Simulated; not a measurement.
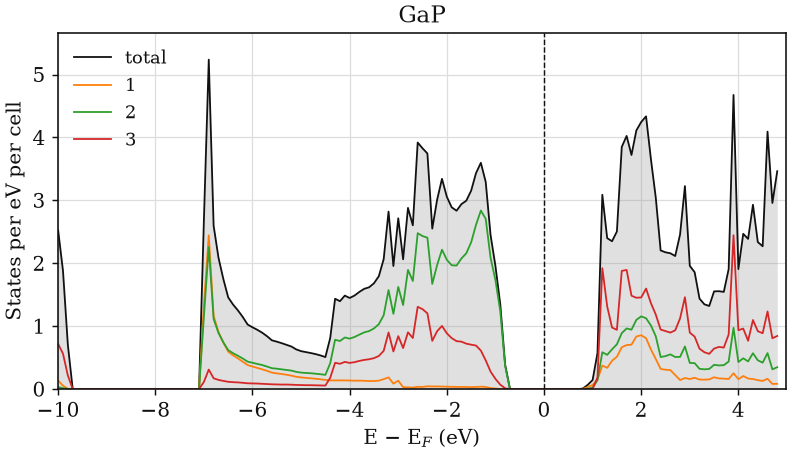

Density of states. Energies are counted from the Fermi level. The partial curves are projected on Löwdin-orthogonalised atomic shells.

Structure: GaP (sheet), 4 atoms in the cell; a = 3.90 Å, b = 3.90 Å, c = 35.55 Å, α = 90.00°, β = 90.00°, γ = 120.00°.

DFT PBE, scalar-relativistic, plane waves, PAW, no spin polarisation, 12×12×1 k mesh, 420 eV cutoff.

Assign each number in the legend. The candidates: Ga 4p, Ga 4s, P 3p.

Answer. 1 is Ga 4s; 2 is P 3p; 3 is Ga 4p.

Is there a gap at the Fermi level, and how wide?

Answer. There is a gap; over the k points computed it is 1.58 eV.

The structure is an invented one, so it need not be a known or stable phase.

Timing: the PBE single point behind this (4 atoms in its input) needed 2.4 min on one thread of Arm Neoverse V2, with a peak memory of 0.7 GiB. The host was shared with other jobs. The program was a development build.
